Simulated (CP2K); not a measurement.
**A series of single points on GaAs**

System: GaAs (I4/mmm, 2 atoms in the cell).
Method: Kohn-Sham DFT of a periodic cell, PBE, GTH-PBE with UZH-TZVP basis, no spin polarisation (CP2K 2026.2).

The 6 runs differ only in the geometry, by an even scaling of the cell at fixed fractional positions. The structure was made by swapping elements on the sites of another compound; it need not be a known phase.

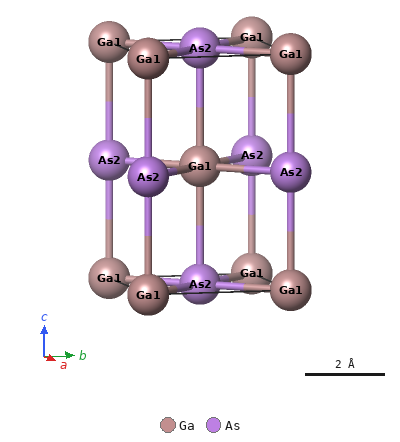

Figure 1. The structure of run 4 (ball-and-stick view of the cell 2 times as large as that of the calculation, set on its symmetry axes, seen slightly off an axis; atoms are numbered from 1 in the order of the input).

**Input of run 4**
```
&GLOBAL
  PROJECT gaas_eos
  RUN_TYPE ENERGY_FORCE
  PRINT_LEVEL LOW
&END GLOBAL
&FORCE_EVAL
  METHOD QS
  STRESS_TENSOR ANALYTICAL
  &DFT
    BASIS_SET_FILE_NAME BASIS_MOLOPT_UZH
    POTENTIAL_FILE_NAME POTENTIAL_UZH
    WFN_RESTART_FILE_NAME previous-RESTART.kp
    &MGRID
      CUTOFF 450
      REL_CUTOFF 60
      NGRIDS 5
    &END MGRID
    &QS
      METHOD GPW
      EPS_DEFAULT 1.0E-10
    &END QS
    &KPOINTS
      SCHEME MONKHORST-PACK 10 10 10
      GAMMA_CENTERED T
      SYMMETRY T
      SYMMETRY_BACKEND SPGLIB
    &END KPOINTS
    &SCF
      SCF_GUESS RESTART
      EPS_SCF 1.0E-6
      MAX_SCF 100
      ADDED_MOS 10
      CHOLESKY OFF
      EPS_EIGVAL 1.0E-7
      &DIAGONALIZATION ON
        ALGORITHM STANDARD
      &END DIAGONALIZATION
      &MIXING ON
        METHOD BROYDEN_MIXING
        ALPHA 0.4
        BETA 1.5
        NBUFFER 8
      &END MIXING
      &SMEAR ON
        METHOD FERMI_DIRAC
        ELECTRONIC_TEMPERATURE 580.23
      &END SMEAR
    &END SCF
    &XC
      &XC_FUNCTIONAL PBE
      &END XC_FUNCTIONAL
    &END XC
    &PRINT
      &KPOINTS ON
      &END KPOINTS
      &MULLIKEN ON
      &END MULLIKEN
      &MO ON
        ENERGIES T
        OCCUPATION_NUMBERS T
        &EACH
          QS_SCF 0
        &END EACH
        ADD_LAST NUMERIC
      &END MO
    &END PRINT
  &END DFT
  &SUBSYS
    &CELL
      ABC 4.0553773164 4.0553773163 4.0553773164
      ALPHA_BETA_GAMMA 124.3407053106 124.3407053094 82.6329313083
      PERIODIC XYZ
    &END CELL
    &COORD
      Ga  0.0000000000 0.0000000000 0.0000000000
      As  2.2876902584 2.0109501392 0.0000000000
    &END COORD
    &KIND Ga
      BASIS_SET TZVP-MOLOPT-PBE-GTH-q13
      POTENTIAL GTH-PBE-q13
    &END KIND
    &KIND As
      BASIS_SET TZVP-MOLOPT-PBE-GTH-q5
      POTENTIAL GTH-PBE-q5
    &END KIND
    &PRINT
      &ATOMIC_COORDINATES ON
      &END ATOMIC_COORDINATES
      &CELL ON
      &END CELL
    &END PRINT
  &END SUBSYS
  &PRINT
    &FORCES ON
    &END FORCES
    &STRESS_TENSOR ON
    &END STRESS_TENSOR
  &END PRINT
&END FORCE_EVAL
```

Command:
```bash
OMP_NUM_THREADS=1 cp2k.psmp -i gaas_eos.inp -o gaas_eos.out
```

Run 5 has the same physical settings and fractional positions; its lattice vectors (Å) are:
```
   4.081712    0.000000    0.000000
   0.523380    4.048017    0.000000
  -2.302546   -2.024009    2.694818
```

**Results, with one run withheld**

```csv
run,volume per atom (Å³),"free energy per atom, from the lowest run given (meV)",pressure (GPa)
1,20.122,0.51,0.89
2,20.550,0.00,−0.48
3,20.979,2.95,−1.69
4,21.835,17.54,−3.68
5,22.263,?,?
6,22.691,41.45,−5.20
```

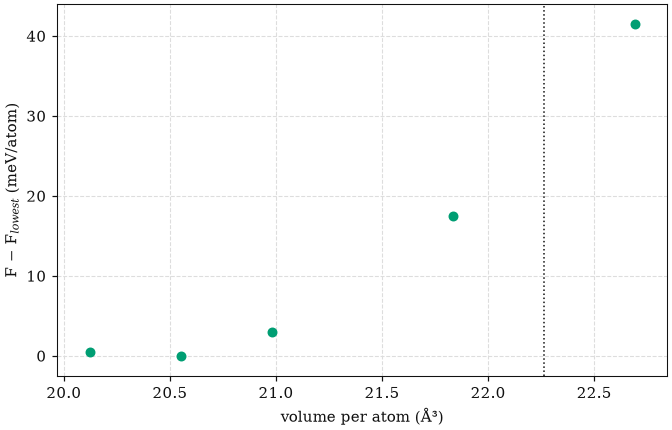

Figure 2. Free energy per atom of the runs given; the dotted line marks run 5.

Estimate the energy of run 5 from the others.

A cubic polynomial in V^(−2/3) (the Birch–Murnaghan form), fitted to the 5 runs given, misses them by under 0.01 meV per atom. With x = V^(−2/3) − 0.13054 Å⁻², it reads F = 5.7133 − 3442.5 x + 4.8962e+05 x² + 2.3904e+06 x³ (meV per atom). At run 5 it gives 28.48 meV per atom, and the run itself gives 28.48. The slope of the fit gives a pressure −dF/dV of −4.49 GPa there, and the run prints −4.49 GPa. The fit has its minimum at 20.394 Å³ per atom, where V d²F/dV² gives 64.4 GPa. Cell shape and fractional positions are held, so this is the stiffness under even scaling; the relaxed bulk modulus wasn't computed.

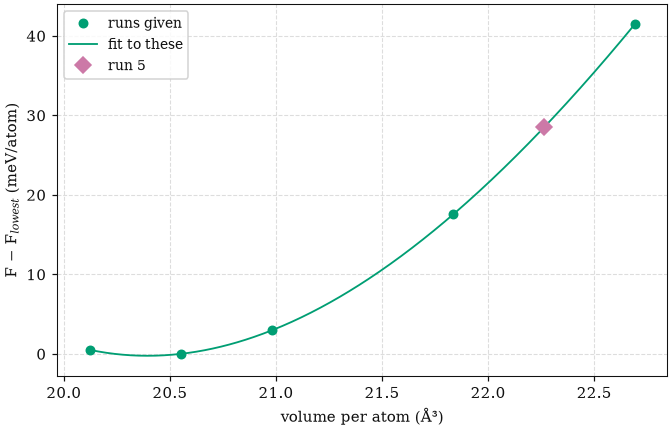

Figure 3. The fit and the withheld run.

**Some lines of the output (run 5)**
```
[...]
  Fermi energy:                                                 0.15985186011828
  Total energy:                                               -80.90387237479457
  Total energy (extrapolated to T->0):                        -80.90370500036957
 MO| E(Fermi):            0.159852 a.u.          4.349790 eV
 MO| Band gap:            0.196367 a.u.          5.343420 eV
 MO| Band gap:            0.116341 a.u.          3.165789 eV
 MO| Band gap:            0.028578 a.u.          0.777655 eV
 MO| Band gap:            0.092429 a.u.          2.515129 eV
 MO| Band gap:            0.080047 a.u.          2.178191 eV
 MO| Band gap:            0.144436 a.u.          3.930304 eV
 MO| Band gap:            0.102073 a.u.          2.777552 eV
 MO| Band gap:            0.119430 a.u.          3.249849 eV
 MO| Band gap:            0.089033 a.u.          2.422714 eV
 MO| Band gap:            0.129149 a.u.          3.514313 eV
```

Cost: 6 timed runs behind this (PBE single point; inputs of 2 atoms) took 37 to 69 s of wall time each (median 44 s), on one thread of Arm Neoverse V2. The hosts were shared with other jobs.
